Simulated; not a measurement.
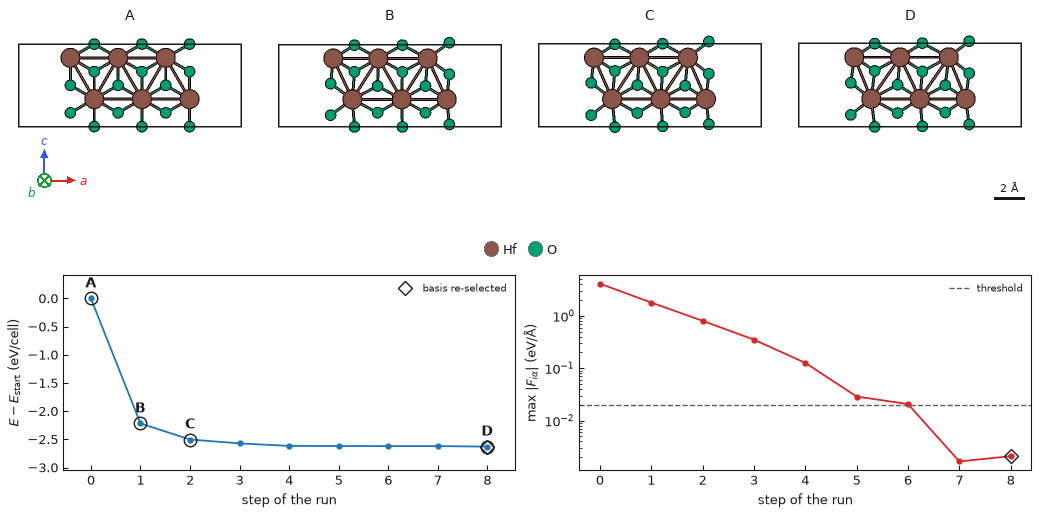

Frames of a relaxation of a wire of composition HfO2, marked on the history of the run. A ball-and-stick model of the cell of the calculation, with the vacuum cut short, seen along the b axis.

Case: armchair ribbon, 6 formula units a period.

These are results of DFT PBEsol, scalar-relativistic, plane waves, PAW, not measurements. Settings: plane-wave cutoff 420 eV; k-point mesh 1 × 1 × 6; occupations gaussian; smearing width 0.05 eV; no spin polarisation; cell relaxed at fixed a, b, alpha, beta, gamma; force threshold 0.02 eV/Å; at most 45 steps.

**Describe the path.**

The largest moves relative to the structure's centre, 0.26 Å, are those of Hf atoms. By element the largest moves are Hf 0.26 Å, O 0.15 Å. Along the periodic axis the drawn cell goes c 5.575 → 5.622 Å (+0.8 %). Near-neighbour distances that change, for instance: Hf–Hf 3.219 → 3.421 Å, Hf–Hf 3.219 → 3.035 Å, Hf–O 2.094 → 1.944 Å, Hf–O 2.094 → 2.230 Å. Among the angles between lasting bonds that change: Hf–O–Hf 100.4° → 95.2°, Hf–O–Hf 100.4° → 104.7°, Hf–O–Hf 100.4° → 96.4°. The energy falls by 2.629 eV per cell of the calculation in 7 accepted moves (8 points after the start). The largest force component goes from 4.1 to 0.0021 eV/Å. The SCF was repeated once at an unchanged geometry on a basis and grid sized afresh for the cell, which shifted the energy by 9.6 meV per cell of the calculation at most. Energy changes below include the shifts from bases selected anew. From step 0 to 1: Hf atoms move most (0.19 Å), energy −2.218 eV per cell of the calculation. From step 1 to 2: Hf atoms move most (0.07 Å), energy −0.285 eV per cell of the calculation. From step 2 to 8: Hf atoms move most (0.06 Å), energy −0.126 eV per cell of the calculation.

The PBEsol cell relaxation behind this (18 atoms in its input) needed 2.2 min on 4 threads of Arm Neoverse V2, with a peak memory of 2.8 GiB. The command was `dft run input.yaml --threads 4 --pin off --max-ram 11264MiB --backend cpu --events-out ev --progress --plain --runs-dir out`. The host was shared, so the time is rough. The program was a development build.
